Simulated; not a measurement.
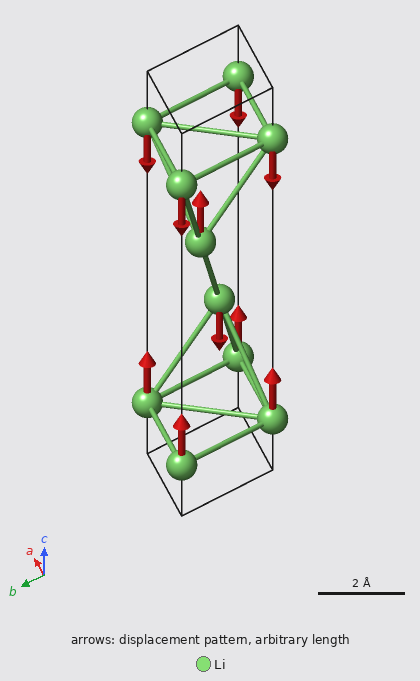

One vibrational mode of crystalline Li (a generated structure) at the zone centre. The red arrows are the displacements of the atoms (eigenvector over the root of the mass), of arbitrary overall length and sign. Style: ball-and-stick. Shown: the cell of the calculation, from a free direction.

Level of theory: DFT PBE, scalar-relativistic, plane waves, PAW.

The input:
```yaml
crystal:
  lattice:
    - [3.0208369347, 0.0, 0.0]
    - [-1.5104184674, 2.6161215262, 0.0]
    - [0.0, 0.0, 10.303937889]
  atoms:
    - { symbol: Li, position: [0.0, 0.0, 0.8662247969] }
    - { symbol: Li, position: [0.0, 0.0, 0.1337752031] }
    - { symbol: Li, position: [0.3333333333, 0.6666666667, 0.6224102931] }
    - { symbol: Li, position: [0.6666666667, 0.3333333333, 0.3775897069] }
basis:
  ecutwfc: 420
kpoints:
  mp_grid: { grid: [18, 18, 6] }
hamiltonian:
  xc: pbe
scf:
  occupations: { method: fermi_dirac, width: 0.15 }
output:
  eigenvalues: true
phonons:
  method: dfpt
  eigenvectors: true
```

Run as
```bash
dft run input.yaml --threads 1 --pin off --max-ram 2560MiB --backend cpu --events-out ev --progress --plain --runs-dir out
```

The frequencies depend somewhat on the k-mesh and the smearing.

**Describe the mode and give its frequency.**

This is the A₁g mode at 317 cm⁻¹, the highest optical level (1 lower level is imaginary, so the structure is unstable), Raman-active by symmetry. All motion is along c; atoms of one kind move against one another, with no net shift of any sublattice.

Time and hardware: the PBE phonon run behind this took 4.8 min of wall time on one thread of Arm Neoverse N1, with a peak memory of 1.6 GiB. The host was shared, and the program was a development build.
